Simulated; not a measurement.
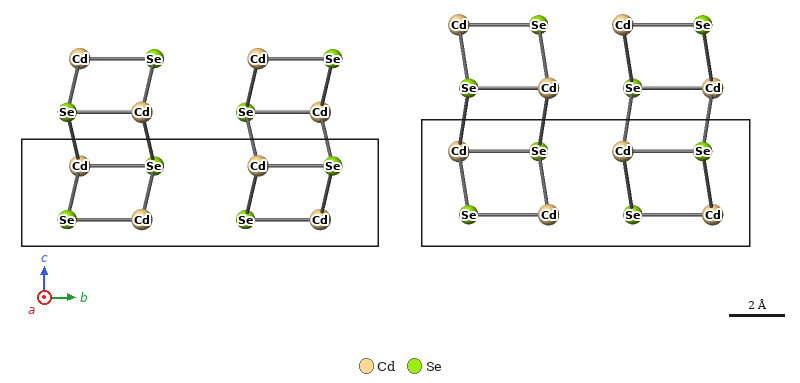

Two geometries of solid CdSe (built on the TlCl-63 type type), drawn at one scale. One is the start of a relaxation, the other its converged end. A ball-and-stick model of the conventional cell (2 times the calculation's cell), repeated 1 × 1 × 2 with one cell outlined, seen along the a axis. Lengths and directions refer to the drawn axes.

Computed with an electronic-structure code, DFT, PBEsol, plane waves, PAW. (plane-wave cutoff 420 eV; k-point mesh 6 × 6 × 4; occupations fermi dirac; smearing width 0.03 eV; no spin polarisation; cell and atoms relaxed; force threshold 0.01 eV/Å; at most 120 steps)

> Which one is relaxed?

The left one is the relaxed one. After 9 accepted moves (10 points after the start) the energy has fallen by 376 meV per atom. The largest force component goes from 0.78 to 0.00035 eV/Å. The pressure goes from −9.67 to 0.00 GPa. At 1 point the geometry stayed and the basis and grid were re-selected for the new cell (energy shift of 0.4 meV per atom at most each time). The largest moves relative to the cell, 0.65 Å, are those of Cd atoms. By element the largest moves are Cd 0.65 Å, Se 0.20 Å. The drawn cell changes as follows: a 4.187 → 3.863 Å (−7.7 %), b 11.981 → 13.026 Å (+8.7 %), c 4.624 → 3.918 Å (−15.3 %); the volume changes by −15.0 %. Near-neighbour distances that change, for instance: Cd–Se 3.140 → 2.789 Å, Cd–Se 2.916 → 2.725 Å. Bond angles that change, for instance: Se–Cd–Se 83.4° → 99.4°, Cd–Se–Cd 96.6° → 80.6°, Cd–Se–Cd 94.8° → 89.3°. The space group stays Cmcm (No. 63).

Limits of the set-up: without a dispersion correction the spacing of layers or molecules that only dispersion holds together is unreliable.

Run time: the PBEsol relaxation behind this (4 atoms in its input) needed 52 s (wall time) on 2 threads of Arm Neoverse V2, with a peak memory of 0.5 GiB. The command was `dft run input.yaml --threads 2 --pin off --max-ram 2211MiB --backend cpu --events-out ev --progress --plain --runs-dir out`. The host was shared, so the time is rough. The program was a development build.
